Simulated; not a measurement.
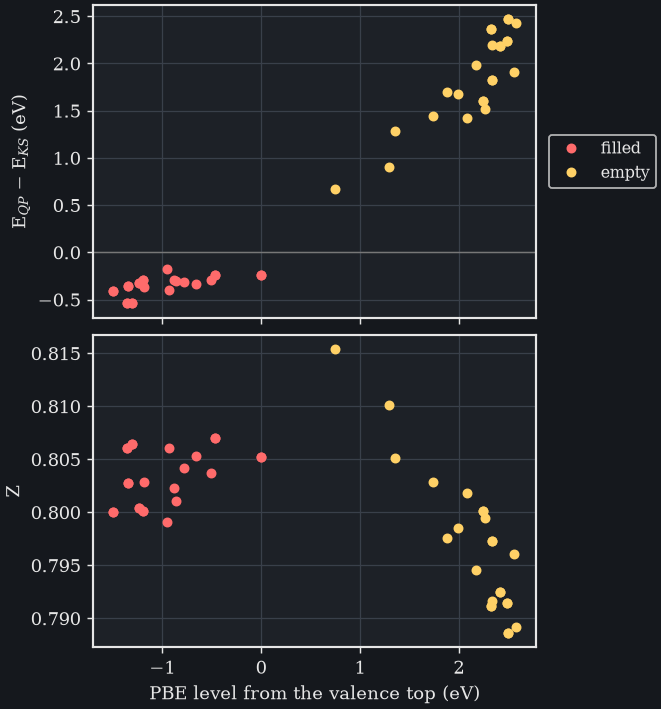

Write a caption with the findings.

Quasiparticle corrections against the Kohn-Sham levels, at the k points for which they were computed, with the renormalisation factor Z below. System: ThSeO, space group P4/nmm (No. 129), 6 atoms in the cell, PbFCl type. Method: G0W0 on DFT PBE, scalar-relativistic, plane waves, PAW, Godby-Needs plasmon pole, no spin polarisation, 4×4×2 k mesh, 420 eV cutoff.

The gap on the mesh goes from 0.75 eV in PBE to 1.65 eV, an opening of 0.91 eV before rounding. The valence top moves by −0.24 eV and the conduction bottom by +0.67 eV. A rigid shift fails: within 3 eV of the edges the corrections spread by 0.4 eV among the filled and 1.8 eV among the empty levels. Z is 0.81 at the valence top and 0.82 at the conduction bottom.

These values hold for 186 empty bands and a screening cutoff of 80 eV on this mesh, not for the basis limit. Spin-orbit coupling is left out, which matters for Th.

Run time: the run behind this (6 atoms in its input) took 22 s (wall time) on 8 threads of Arm Neoverse V1, with a peak memory of 1.2 GiB. The host was shared, and the program was a development build.
